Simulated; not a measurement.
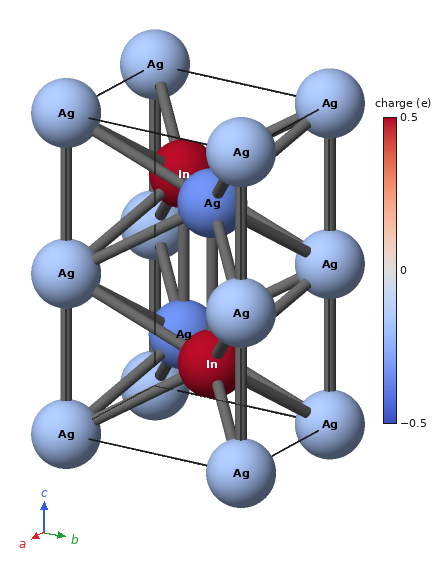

Crystal structure, ball-and-stick style, seen slightly off an axis. Atoms at the boundary of the simulation cell (the box) are drawn once for each face, edge or corner they touch. The atoms of this InAg₂ cell are coloured by their Bader charge.

Computational set-up: DFT, PAW plane waves, PBEsol, plane waves up to 420 eV, a 9×9×6 k-point grid, Fermi-Dirac smearing of 0.1 eV, no spin polarisation. The pressure of the cell is 11 GPa.

Question: Summarise the charge transfer.

Answer: Most positive: In; most negative: Ag. Charges: about In +0.5 e; Ag -0.3 to -0.2 e.

Source of the structure: a generated cell, made by putting these elements into a known structure type (the compound may or may not exist in this form). The atoms were relaxed in a fixed cell with the program, DFT, PAW plane waves, PBEsol.

At this level of theory the cell isn't at rest (compressed, at 11 GPa), so its distances can differ from those at equilibrium, the more so the softer the solid.

Cost: the run behind this (6 atoms in its input) took 37 s of wall time on 2 threads of Intel Xeon Platinum 8488C (Sapphire Rapids), with a peak memory of 0.61 GiB. The host was shared, and the program was a development build.
